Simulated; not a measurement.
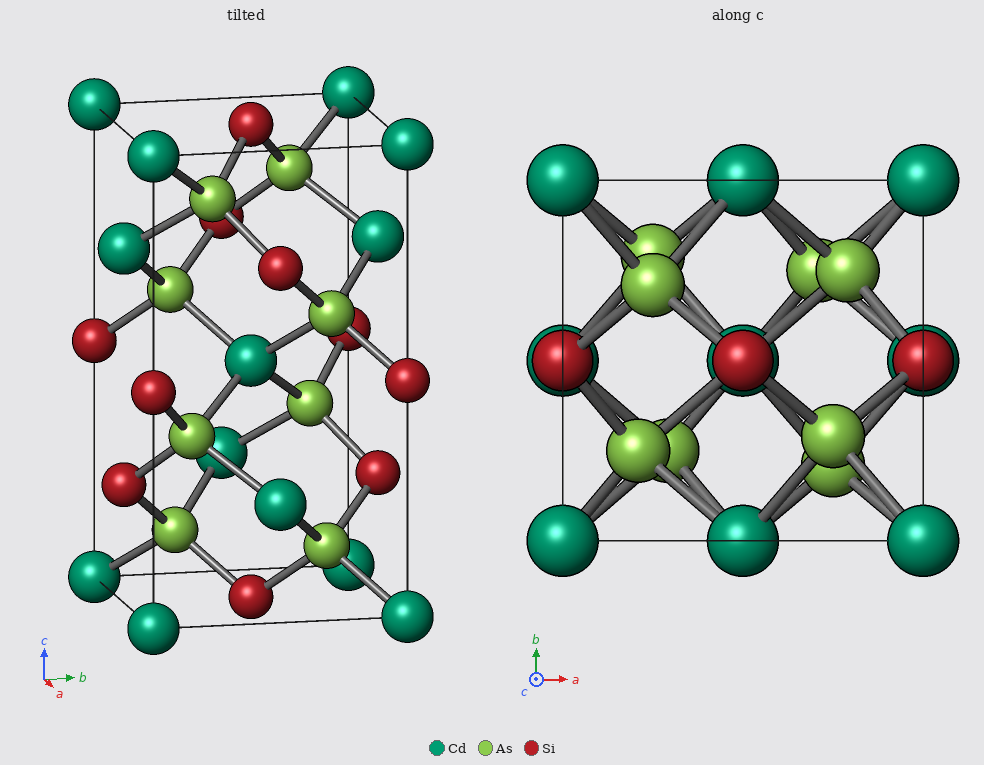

Ball-and-stick representation of a periodic structure, projected slightly off an axis and along the c axis. Thin lines show the conventional unit cell, with boundary atoms drawn in all their periodic places.

CdSiAs₂, chalcopyrite, space group I-42d (No. 122), a = 5.916 Å, b = 5.916 Å, c = 10.947 Å, α = 90.00°, β = 90.00°, γ = 90.00°. The cell started as a structure type filled with these elements by a generator (whether the compound takes this form wasn't checked). Earlier steps of the study may have refined or changed the cell and positions. It was the input of a calculation with the program.

This one geometry was computed with an electronic-structure code (DFT, plane waves, PAW) at four levels of theory: r2SCAN, PBE with spin-orbit coupling, PBE and HSE06. It was relaxed beforehand with r2SCAN.

### Which level gives the highest pressure at this volume, and what does that say about its equilibrium volume?

Highest: PBE with spin-orbit coupling (2.0 GPa) and PBE (2.0 GPa), which points to the largest equilibrium volume. Lowest, with the smallest volume: r2SCAN (0.0 GPa) and HSE06 (0.1 GPa). Levels within 0.5 GPa of each other can't be told apart.

### How does the band gap change with the level of theory?

PBE with spin-orbit coupling: a gap of 0.57 eV, direct; PBE: a gap of 0.61 eV, direct; r2SCAN: a gap of 1.09 eV, direct; HSE06: a gap of 1.43 eV, direct.

### Collect the results in a table.

| level | cutoff (eV) | k-mesh of the run's cell | gap (eV) | pressure (GPa) |
| --- | --- | --- | --- | --- |
| r2SCAN | 500 | 6×6×6 | 1.09 | 0.0 |
| PBE with spin-orbit coupling | 420 | 6×6×6 | 0.57 | 2.0 |
| PBE | 420 | 6×6×6 | 0.61 | 2.0 |
| HSE06 | 420 | 4×4×4 | 1.43 | 0.1 |

Gaps are taken on the k-mesh or band path of each run.
